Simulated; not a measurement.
```cif
data_structure
_symmetry_space_group_name_H-M 'P 1'
_symmetry_Int_Tables_number 1
_cell_length_a 7.1677
_cell_length_b 7.2675
_cell_length_c 7.2312
_cell_angle_alpha 59.855
_cell_angle_beta 59.476
_cell_angle_gamma 59.571
_cell_volume 264.13
loop_
_atom_site_label
_atom_site_type_symbol
_atom_site_fract_x
_atom_site_fract_y
_atom_site_fract_z
_atom_site_occupancy
Ga1 Ga 0.99842 0.00593 0.99817 1
P1 P 0.24891 0.24384 0.25763 1
Ga2 Ga 0.99852 0.00587 0.49808 1
P2 P 0.24806 0.25741 0.75762 1
Ga3 Ga 0.99856 0.50581 0.99808 1
P3 P 0.24891 0.74390 0.25733 1
Ga4 Ga 0.99849 0.50591 0.49811 1
P4 P 0.24795 0.75776 0.75737 1
Ga5 Ga 0.49844 0.00593 0.99815 1
P5 P 0.74895 0.25415 0.23896 1
Ga6 Ga 0.49859 0.00582 0.49805 1
P6 P 0.74815 0.26783 0.73877 1
Ga7 Ga 0.49853 0.50582 0.99811 1
P7 P 0.74904 0.75414 0.23860 1
Ga8 Ga 0.49842 0.50592 0.49817 1
P8 P 0.74797 0.76794 0.73869 1
```

Space group P2₁/c (the run itself found P1); a cell that goes back to a database of computed crystals (as listed there, or changed since), not necessarily the ambient phase; started from the LiH-225 prototype, which need not be the ambient phase; changed on purpose from its base cell (shaken).

The calculation used an electronic-structure code, DFT, PBEsol, plane waves, PAW.

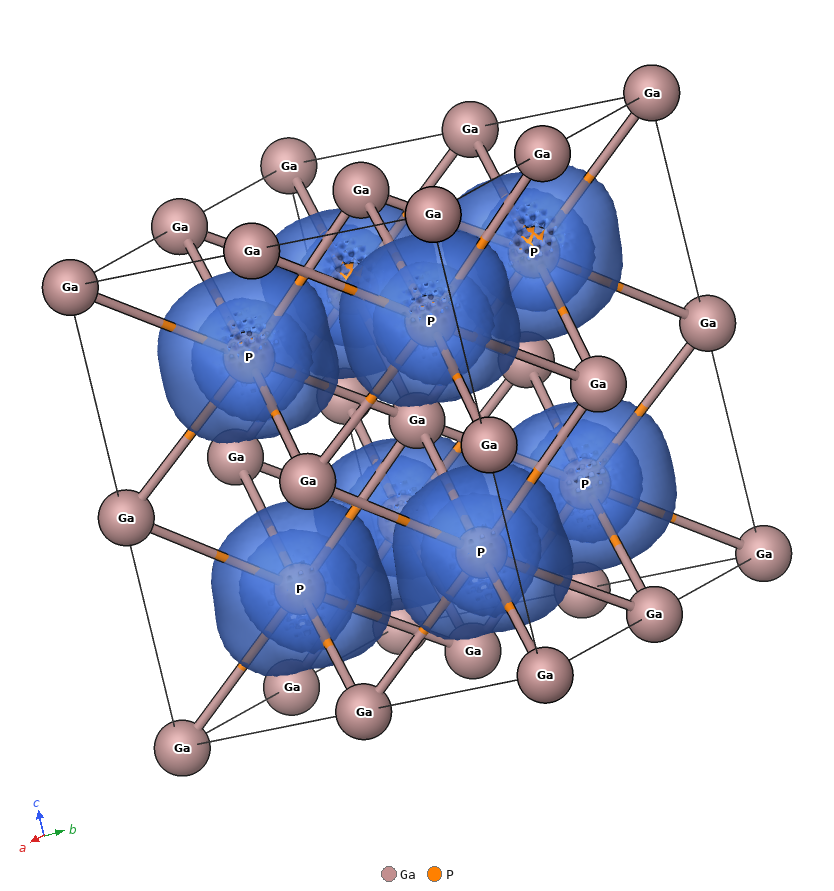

GaP. Isosurface of the ELF at 0.75 (blue), seen slightly off an axis. Only the valence region is drawn (cores and ρ < 0.01 e/Å³ removed). Sticks mark near contacts.

> Where are the electrons localised?

At this value the surface marks out eight regions wrapped around P (the valence shell of each), counted in one cell of 16 atoms. Regions shared between cells count once.

Values along some short contacts:
Ga–P (2.49 Å): the ELF peaks at about 0.85 in the valence shell of P, 0.8 Å from its nucleus, and is about 0.65 at the midpoint. Ga–P (2.53 Å): the ELF peaks at about 0.85 in the valence shell of P, 0.9 Å from its nucleus, and is about 0.65 at the midpoint.

The PBEsol relaxation behind this (16 atoms in its input) took 90 s of wall time on one NVIDIA H100 GPU, with 2 threads of AMD EPYC 7R13 (Zen 3). The host was shared, and the program was a development build.
